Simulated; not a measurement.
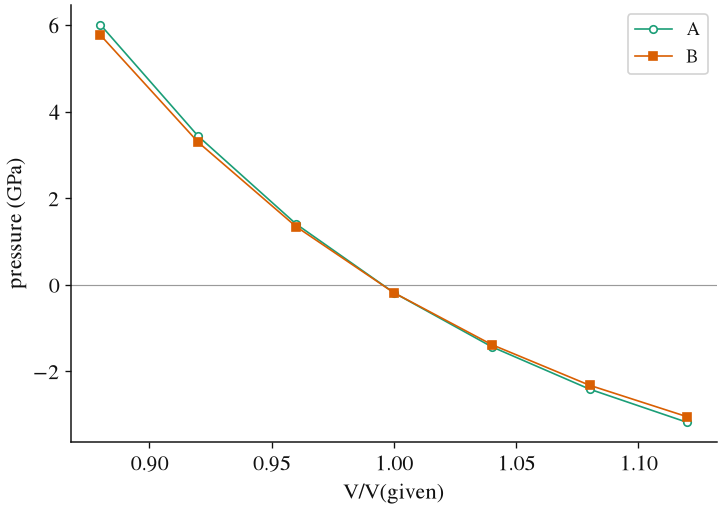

The figure shows the pressure against V/V(given), with one curve for each functional, for Pb (space group P6_3/mmc). The labels are replaced by letters. In alphabetical order the cases are: RPBE; revPBE.

Calculation: plane-wave DFT, scalar-relativistic PAW made under PBE with cores redone for the functional, no dispersion; the given relaxed cell is scaled uniformly, energy at zero smearing counts from the unscaled cell, pressure at the given Fermi-Dirac smearing is positive in compression. All runs: no spin polarisation.

```csv
setting,value
wave cutoff,420 eV
smearing width,0.1 eV
k mesh,11×11×6
```

### Which letter stands for which functional?

A: revPBE; B: RPBE.

Run times: 14 timed runs behind this took 1.4 to 2.9 s of wall time each (median 2.3 s), on 2 threads of Intel Xeon Platinum 8259CL (Skylake/Cascade Lake) or Intel Xeon Platinum 8488C (Sapphire Rapids). Shared hosts; development build.
